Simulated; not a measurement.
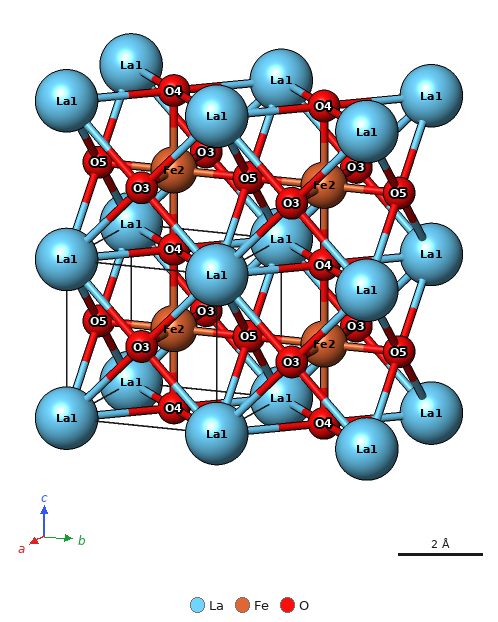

Fig. 1: The structure as given in the input (ball-and-stick view of the cell of the calculation, repeated 1 × 2 × 2, seen slightly off an axis; atoms are numbered from 1 in the order of the input). An atom can appear more than once, as a periodic image.

**Run report: LaFeO₃, geometry relaxation (part 1 of 2)**

- system: LaFeO₃ (5 atoms in the cell)
- method: DFT PBE+U, scalar-relativistic, plane waves, PAW, Ueff = 5.3 eV on Fe d, spin-polarised

The structure was built on a prototype by a generator; it need not be a known phase. Figures and captions count atoms from 1; the log counts them from 0 in places.

The input:
```yaml
crystal:
  lattice:
    - [3.90292658, 0.0, 0.0]
    - [0.0, 3.90292658, 0.0]
    - [0.0, 0.0, 3.90292658]
  atoms:
    - { symbol: La, position: [0.0, 0.0, 0.0] }
    - { symbol: Fe, position: [0.5, 0.5, 0.5], spin: 4.36 }
    - { symbol: O, position: [0.0, 0.5, 0.5], spin: 0.21 }
    - { symbol: O, position: [0.5, 0.5, 0.0], spin: 0.21 }
    - { symbol: O, position: [0.5, 0.0, 0.5], spin: 0.21 }
basis:
  ecutwfc: 420
kpoints:
  mp_grid: { grid: [6, 6, 6] }
hamiltonian:
  xc: pbe
  hubbard: { sites: [{ species: Fe, l: d, u_eff: 5.3 }] }
scf:
  occupations: { method: gaussian, width: 0.1 }
output:
  forces: true
  stress: true
  eigenvalues: true
  populations: true
magnetization:
  spin_polarized: true
relax:
  adjacent_minimum: "off"
  f_tol: 0.05
  max_steps: 80
  cell: { stress_tol: 0.5 }
```

Machine: 8 threads of Arm Neoverse V2, 24 GiB of memory available, shared host.

Run as:
```bash
dft run input.yaml --threads 8 --pin off --max-ram 14336MiB --backend cpu --events-out ev --progress --plain --runs-dir out
```

The program's output:
```
Warning: where an SCF of this run starts from atoms to list the orders of its open shells, Fe (site 1, from 0) starts with 4.00 μB on its 3d shell, in the place of the 4.36 μB that the deck gives it: its open shells can hold no more by Hund's first rule. To start from spheres of the given moment, type scf.initial_density.shell_occupations: []
La: projections on atomic orbitals take those of the free atom [Kr 4d10] 4f0 5s2 5p6 5d1 6s2, of charge +0.00 (hamiltonian.pseudopotentials.projection_atoms); the dataset's partial waves leave at most 1.9e-5 of an orbital's norm unspanned inside its sphere
Fe: projections on atomic orbitals take those of the free atom [Ne] 3s2 3p6 3d6 4s2, of charge +0.00 (hamiltonian.pseudopotentials.projection_atoms); the dataset's partial waves leave at most 1.1e-6 of an orbital's norm unspanned inside its sphere
O: projections on atomic orbitals take those of the free atom [He] 2s2 2p4, of charge +0.00 (hamiltonian.pseudopotentials.projection_atoms); the dataset's partial waves leave at most 1.9e-8 of an orbital's norm unspanned inside its sphere
Engine: dft, aarch64-unknown-linux-gnu
Pseudopotentials: kind: paw
Pseudopotential: La, paw, valence charge 11, recommended cutoff 420 eV (normal), La.paw
Pseudopotential: Fe, paw, valence charge 16, recommended cutoff 420 eV (normal), Fe.paw
Pseudopotential: O, paw, valence charge 6, recommended cutoff 420 eV (normal), O.paw
Functional definition: PBE
  parameter kappa = 0.804
  parameter beta = 0.06672455060314922
  exchange = pbe_x(kappa = kappa, mu = beta*pi^2/3)
  correlation = pbe_c(beta = beta)
Crystal: 5 atoms, lattice volume = 59.453 Å³
Basis set: ecut = 420 eV, 1189 PW (Γ), exchange–correlation on 54×54×54 points (8 copies of the dense FFT grid, shifted against one another)
Bands: 30, of which v1, the nominal top of the filled ones, is band 23 counted from 1 (22 counted from 0)
Symmetry: 48 space group operations
Space group: Pm-3m (ITA 221), of the structure as read, at distance tolerance 3.9e-5 Å
Magnetic group: BNS 221.92 (UNI 1594), of the structure as read, at distance tolerance 3.9e-5 Å
k-points: 20 of 216
Non-local potential: La, projectors of the file, l = 0: 3, l = 1: 2, l = 2: 2, l = 3: 3
Non-local potential: Fe, projectors of the file, l = 0: 3, l = 1: 2, l = 2: 3, l = 3: 1
Non-local potential: O, projectors of the file, l = 0: 2, l = 1: 2, l = 2: 1
PAW form: soft (Blöchl's): semilocal exchange-correlation on the pseudo side does not see the compensation charge
PAW one-centre angular grid: La, 590 points (default); XC on 64 Gauss nodes
PAW one-centre angular grid: Fe, 590 points (default); XC on 64 Gauss nodes
PAW one-centre angular grid: O, 110 points (default); XC on 64 Gauss nodes
Initial density: superposition of atomic densities (chi_scale 0.1, normalization cell, long waves kept (reshape's long-wave potential 0.00 eV rms))
Starting moments: Σ|m| = 4.99 μB on 4 of 5 sites
Initial wavefunctions: pseudopotential atomic-orbital guess
Functional: x = pbe(κ = 0.804, μ = 0.2195149727645171), c = pbe(β = 0.06672455060314922)
iter 1 solved again at ethr=2.15e-3 eV; its pass at ethr=3.10e-3 eV (dr2=9.68e-1 eV) is discarded
SCF iter   1: F=—  HF=-12434.227750 eV  |F-HF|=—  |Δ(HF+E_count)|=         —  Δρ=5.03e-2 (↑5.03e-2 ↓4.52e-2)  dr2=9.68e-1  dr2_m=9.74e-1  M=4.835 μB ∫|m|=4.839 μB  β_m=0.30  ethr=2.15e-3  ⟨swp⟩=1.0  Hψ=5445  notcnv=0
preconditioner: auto → Resta (q_TF=auto, 2.605 Å⁻¹)  ε∞=8.9  [insulator: Δε(μ)=0.256 eV  Ē_g=10.138 eV  σ=0.100 eV  W_gap=0.91  n_scr=18 (ndim 8)  ℏωp=28.5 eV  f_vac=0.000  D(μ)=0.25/eV (n_scr^D=0)  ε∞_Penn≈8.9]
spin=Collinear: Resta preconditioning applied to the charge; magnetization (m = ρ↑ − ρ↓) channel mixes plain (no charge-response kernel on spin).
SCF iter   2: F=—  HF=-12434.304016 eV  |F-HF|=—  |Δ(HF+E_count)|=   7.63e-2  Δρ=3.83e-2 (↑3.42e-2 ↓3.83e-2)  dr2=4.32e-1  dr2_m=6.04e-1  M=4.884 μB ∫|m|=4.890 μB  β_m=0.30  ethr=2.15e-3  ⟨swp⟩=2.2  Hψ=1720  notcnv=0
preconditioner: auto → Kerker (q_TF=auto, 2.605 Å⁻¹)  [metal: Δε(μ)=0.062 eV  Ē_g=10.563 eV  σ=0.100 eV  W_gap=0.33  n_scr=18 (ndim 8)  ℏωp=28.5 eV  f_vac=0.000  D(μ)=0.77/eV (n_scr^D=0)]
spin=Collinear: Kerker preconditioning applied to the charge; magnetization (m = ρ↑ − ρ↓) channel mixes plain (no charge-response kernel on spin).
SCF iter   3: F=—  HF=-12434.410831 eV  |F-HF|=—  |Δ(HF+E_count)|=   1.07e-1  Δρ=3.02e-2 (↑2.51e-2 ↓3.02e-2)  dr2=2.05e-1  dr2_m=3.70e-1  M=4.951 μB ∫|m|=4.954 μB  β_m=0.30  ethr=9.59e-4  ⟨swp⟩=2.1  Hψ=1740  notcnv=0  defer=26
SCF iter   4: F=—  HF=-12434.450514 eV  |F-HF|=—  |Δ(HF+E_count)|=   3.97e-2  Δρ=1.92e-2 (↑1.92e-2 ↓1.58e-2)  dr2=1.80e-2  dr2_m=1.61e-1  M=4.927 μB ∫|m|=4.931 μB  β_m=1.00  ethr=4.55e-4  ⟨swp⟩=2.6  Hψ=2675  notcnv=0  defer=38
SCF iter   5: F=—  HF=-12434.465143 eV  |F-HF|=—  |Δ(HF+E_count)|=   1.46e-2  Δρ=3.98e-3 (↑3.76e-3 ↓3.98e-3)  dr2=6.23e-3  dr2_m=6.46e-3  M=4.981 μB ∫|m|=4.985 μB  β_m=1.00  ethr=4.00e-5  ⟨swp⟩=2.1  Hψ=2440  notcnv=0  defer=60
SCF iter   6: F=—  HF=-12434.482938 eV  |F-HF|=—  |Δ(HF+E_count)|=   1.78e-2  Δρ=1.25e-3 (↑1.15e-3 ↓1.25e-3)  dr2=1.32e-3  dr2_m=1.99e-4  M=4.988 μB ∫|m|=4.992 μB  β_m=0.30  ethr=1.38e-5  ⟨swp⟩=2.1  Hψ=2062  notcnv=0  defer=65
Mixer restart at iter 6: flushing history
spin-set hold released at iteration 6 (site moments contracting): the magnetisation degrees of freedom join the quasi-Newton model from the next iteration; the mixer history was flushed
SCF iter   7: F=—  HF=-12434.497319 eV  |F-HF|=—  |Δ(HF+E_count)|=   1.44e-2  Δρ=1.11e-3 (↑1.11e-3 ↓8.40e-4)  dr2=5.68e-4  dr2_m=2.34e-4  M=4.994 μB ∫|m|=4.999 μB  β_m=0.65  ethr=2.93e-6  ⟨swp⟩=2.4  Hψ=1946  notcnv=0  defer=73
SCF iter   8: F=—  HF=-12434.513822 eV  |F-HF|=—  |Δ(HF+E_count)|=   1.65e-2  Δρ=6.56e-4 (↑5.06e-4 ↓6.56e-4)  dr2=5.28e-4  dr2_m=2.12e-5  M=5.000 μB ∫|m|=5.006 μB  β_m=0.61  ethr=1.26e-6  ⟨swp⟩=2.4  Hψ=2240  notcnv=0  defer=73
SCF iter   9: F=—  HF=-12434.513740 eV  |F-HF|=—  |Δ(HF+E_count)|=   8.25e-5  Δρ=2.52e-4 (↑1.17e-4 ↓2.52e-4)  dr2=7.78e-5  dr2_m=7.06e-6  M=5.000 μB ∫|m|=5.006 μB  β_m=0.67  ethr=1.17e-6  ⟨swp⟩=2.4  Hψ=2022  notcnv=0  defer=73
SCF iter  10: F=—  HF=-12434.513742 eV  |F-HF|=—  |Δ(HF+E_count)|=   2.32e-6  Δρ=1.10e-4 (↑7.75e-5 ↓1.10e-4)  dr2=1.94e-5  dr2_m=1.75e-6  M=5.000 μB ∫|m|=5.006 μB  β_m=0.84  ethr=1.73e-7  ⟨swp⟩=2.0  Hψ=1676  notcnv=0  defer=83
SCF iter  11: F=—  HF=-12434.513742 eV  |F-HF|=—  |Δ(HF+E_count)|=   1.12e-7  Δρ=3.71e-5 (↑2.93e-5 ↓3.71e-5)  dr2=2.69e-6  dr2_m=2.21e-7  M=5.000 μB ∫|m|=5.006 μB  β_m=0.85  ethr=4.31e-8  ⟨swp⟩=2.1  Hψ=1948  notcnv=0  defer=83
SCF iter  12: F=—  HF=-12434.513742 eV  |F-HF|=—  |Δ(HF+E_count)|=   4.03e-7  Δρ=2.61e-5 (↑1.01e-5 ↓2.61e-5)  dr2=3.83e-7  dr2_m=8.62e-8  M=5.000 μB ∫|m|=5.006 μB  β_m=0.86  ethr=5.99e-9  ⟨swp⟩=2.4  Hψ=1838  notcnv=0  defer=83
SCF iter  13: F=-12434.513742 eV  HF=-12434.513742 eV  |F-HF|=1.13e-8  |Δ(HF+E_count)|=   9.36e-9  Δρ=5.00e-6 (↑3.46e-6 ↓5.00e-6)  dr2=2.99e-8  dr2_m=3.77e-9  M=5.000 μB ∫|m|=5.006 μB  ethr=2.22e-10  ⟨swp⟩=6.8  Hψ=5310  notcnv=0
SCF 1 converged in 13 iterations: F = -12434.513742 eV  dr2 = 2.99e-8
  greatest PAW one-centre occupation: 1.002 electrons in one spin orbital (limit 2), on the Fe atom at site 1 (counted from 0), in its partial waves of l = 1
relax step   1: F+E_penalty+E_count = -12434.51374177 eV  Δ(F+E_penalty+E_count) = +0.000e0 eV  max|allowed force component| = 8.795e-28 eV/Å  Δτ_max = 0.0000 Å  P = +9.255 GPa  Ω = 59.453 Å³  (13 SCF iters, dr2 threshold 1.00e-7 eV, accepted)
Crystal: 5 atoms, lattice volume = 62.199 Å³
Basis set: ecut = 420 eV, 1213 PW (Γ), exchange–correlation on 54×54×54 points (8 copies of the dense FFT grid, shifted against one another)
Initial density: handed on by an earlier stage of this run
Starting moments: Σ|m| = 4.99 μB on 4 of 5 sites; this step starts from the density that it was given
Initial wavefunctions: those handed on with the density
iter 1 solved again at ethr=1.93e-5 eV; its pass at ethr=3.10e-3 eV (dr2=8.67e-3 eV) is discarded
SCF iter   1: F=—  HF=-12434.583888 eV  |F-HF|=—  |Δ(HF+E_count)|=         —  Δρ=2.51e-3 (↑2.51e-3 ↓2.49e-3)  dr2=8.81e-3  dr2_m=5.89e-4  M=5.000 μB ∫|m|=5.009 μB  β_m=0.30  ethr=1.93e-5  ⟨swp⟩=1.2  Hψ=6861  notcnv=0
preconditioner: auto → Resta (q_TF=auto, 2.585 Å⁻¹)  ε∞=7.5  [insulator: Δε(μ)=0.559 eV  Ē_g=10.916 eV  σ=0.100 eV  W_gap=1.00  n_scr=18 (ndim 8)  ℏωp=27.9 eV  f_vac=0.000  D(μ)=0.00/eV (n_scr^D=0)  ε∞_Penn≈7.5]
spin=Collinear: Resta preconditioning applied to the charge; magnetization (m = ρ↑ − ρ↓) channel mixes plain (no charge-response kernel on spin).
SCF iter   2: F=—  HF=-12434.582472 eV  |F-HF|=—  |Δ(HF+E_count)|=   1.42e-3  Δρ=1.29e-3 (↑1.29e-3 ↓1.06e-3)  dr2=1.72e-3  dr2_m=1.83e-4  M=5.000 μB ∫|m|=5.009 μB  β_m=0.41  ethr=1.93e-5  ⟨swp⟩=2.0  Hψ=1511  notcnv=0
SCF iter   3: F=—  HF=-12434.582495 eV  |F-HF|=—  |Δ(HF+E_count)|=   2.31e-5  Δρ=5.10e-4 (↑4.99e-4 ↓5.10e-4)  dr2=3.62e-4  dr2_m=2.99e-5  M=5.000 μB ∫|m|=5.009 μB  β_m=0.58  ethr=3.82e-6  ⟨swp⟩=2.0  Hψ=1780  notcnv=0
SCF iter   4: F=—  HF=-12434.582653 eV  |F-HF|=—  |Δ(HF+E_count)|=   1.58e-4  Δρ=2.16e-4 (↑1.61e-4 ↓2.16e-4)  dr2=5.80e-5  dr2_m=4.29e-6  M=5.000 μB ∫|m|=5.008 μB  β_m=0.61  ethr=8.05e-7  ⟨swp⟩=2.0  Hψ=1815  notcnv=0
SCF iter   5: F=—  HF=-12434.582674 eV  |F-HF|=—  |Δ(HF+E_count)|=   2.14e-5  Δρ=6.71e-5 (↑6.35e-5 ↓6.71e-5)  dr2=3.84e-6  dr2_m=7.84e-7  M=5.000 μB ∫|m|=5.008 μB  β_m=0.78  ethr=1.29e-7  ⟨swp⟩=2.5  Hψ=2100  notcnv=0
SCF iter   6: F=-12434.582678 eV  HF=-12434.582678 eV  |F-HF|=1.63e-7  |Δ(HF+E_count)|=   3.72e-6  Δρ=1.53e-5 (↑1.04e-5 ↓1.53e-5)  dr2=2.70e-7  dr2_m=1.06e-8  M=5.000 μB ∫|m|=5.008 μB  ethr=1.11e-9  ⟨swp⟩=4.5  Hψ=5730  notcnv=0
SCF 2 converged in 6 iterations: F = -12434.582678 eV  dr2 = 2.70e-7
relax step   2: F+E_penalty+E_count = -12434.58267800 eV  Δ(F+E_penalty+E_count) = -6.894e-2 eV  max|allowed force component| = 3.366e-30 eV/Å  Δτ_max = 0.0000 Å  P = +0.327 GPa  Ω = 62.199 Å³  energy of the carried Pulay correction = -1.042e-2 eV  (6 SCF iters, dr2 threshold 5.00e-7 eV, accepted)
Initial wavefunctions: pseudopotential atomic-orbital guess (no wavefunctions were taken with the density)
iter 1 solved again at ethr=1.40e-7 eV; its pass at ethr=3.10e-3 eV (dr2=6.32e-5 eV) is discarded
SCF iter   1: F=—  HF=-12434.592702 eV  |F-HF|=—  |Δ(HF+E_count)|=         —  Δρ=5.55e-4 (↑5.55e-4 ↓3.11e-4)  dr2=2.55e-5  dr2_m=1.11e-5  M=5.000 μB ∫|m|=5.008 μB  β_m=0.30  ethr=1.40e-7  ⟨swp⟩=3.0  Hψ=7732  notcnv=0
preconditioner: auto → Resta (q_TF=auto, 2.585 Å⁻¹)  ε∞=7.5  [insulator: Δε(μ)=0.607 eV  Ē_g=10.925 eV  σ=0.100 eV  W_gap=1.00  n_scr=18 (ndim 8)  ℏωp=27.9 eV  f_vac=0.000  D(μ)=0.00/eV (n_scr^D=0)  ε∞_Penn≈7.5]
spin=Collinear: Resta preconditioning applied to the charge; magnetization (m = ρ↑ − ρ↓) channel mixes plain (no charge-response kernel on spin).
SCF iter   2: F=—  HF=-12434.594190 eV  |F-HF|=—  |Δ(HF+E_count)|=   1.49e-3  Δρ=3.85e-4 (↑3.85e-4 ↓2.15e-4)  dr2=1.04e-5  dr2_m=5.43e-6  M=5.000 μB ∫|m|=5.008 μB  β_m=0.52  ethr=5.67e-8  ⟨swp⟩=2.0  Hψ=1495  notcnv=0
SCF iter   3: F=—  HF=-12434.595543 eV  |F-HF|=—  |Δ(HF+E_count)|=   1.35e-3  Δρ=1.05e-4 (↑1.05e-4 ↓6.73e-5)  dr2=1.35e-6  dr2_m=3.94e-7  M=5.000 μB ∫|m|=5.008 μB  β_m=0.54  ethr=2.32e-8  ⟨swp⟩=2.4  Hψ=1815  notcnv=0
SCF iter   4: F=—  HF=-12434.595644 eV  |F-HF|=—  |Δ(HF+E_count)|=   1.01e-4  Δρ=9.61e-6 (↑9.61e-6 ↓8.14e-6)  dr2=3.02e-8  dr2_m=9.78e-9  M=5.000 μB ∫|m|=5.008 μB  β_m=0.56  ethr=3.00e-9  ⟨swp⟩=2.0  Hψ=1971  notcnv=0
SCF iter   5: F=—  HF=-12434.595644 eV  |F-HF|=—  |Δ(HF+E_count)|=   3.40e-7  Δρ=5.32e-6 (↑2.64e-6 ↓5.32e-6)  dr2=1.88e-8  dr2_m=4.79e-9  M=5.000 μB ∫|m|=5.008 μB  β_m=0.78  ethr=1.11e-11  ⟨swp⟩=4.7  Hψ=4326  notcnv=0
SCF iter   6: F=-12434.595644 eV  HF=-12434.595644 eV  |F-HF|=5.71e-10  |Δ(HF+E_count)|=   2.09e-8  Δρ=8.39e-7 (↑8.39e-7 ↓8.11e-7)  dr2=1.39e-9  dr2_m=7.51e-11  M=5.000 μB ∫|m|=5.008 μB  ethr=1.11e-11  ⟨swp⟩=2.5  Hψ=4137  notcnv=0
SCF 3 converged in 6 iterations: F = -12434.595644 eV  dr2 = 1.39e-9
relax step   3: F+E_penalty+E_count = -12434.59564397 eV  Δ(F+E_penalty+E_count) = -1.297e-2 eV  max|allowed force component| = 2.693e-29 eV/Å  Δτ_max = 0.0000 Å  P = +0.670 GPa  Ω = 62.199 Å³  stress off target by 6.70e-1 GPa  SCF on the basis re-selected at this cell (its energy is not comparable with the rows above)  (6 SCF iters)
basis re-selected at this cell: Δ(F+E_penalty+E_count) = -1.297e-2 eV, ΔP = +0.344 GPa vs the last step (what re-selecting the basis moved, of the pressure what is left beyond the Pulay correction that the steps carried, after the strain that the cell walked since its last selection, with what the two solves' SCF thresholds leave and, on support functions, any second-order correction that the steps lacked; it is no measure of the basis error at this ecutwfc). This SCF's stress stands 6.70e-1 GPa from its target on what of the cell is left free (relax.cell.stress_tol is 5.00e-1 GPa) and its largest allowed force component is 2.69e-29 eV/Å (relax.f_tol is 5.00e-2 eV/Å): not within both, so this SCF does not close the relaxation
Crystal: 5 atoms, lattice volume = 62.416 Å³
iter 1 solved again at ethr=1.21e-7 eV; its pass at ethr=3.10e-3 eV (dr2=5.44e-5 eV) is discarded
```

Run time: the PBE+U cell relaxation behind this (5 atoms in its input) needed 4.7 s (wall time) on 8 threads of Arm Neoverse V2. The machine was shared, and the program was a development build.
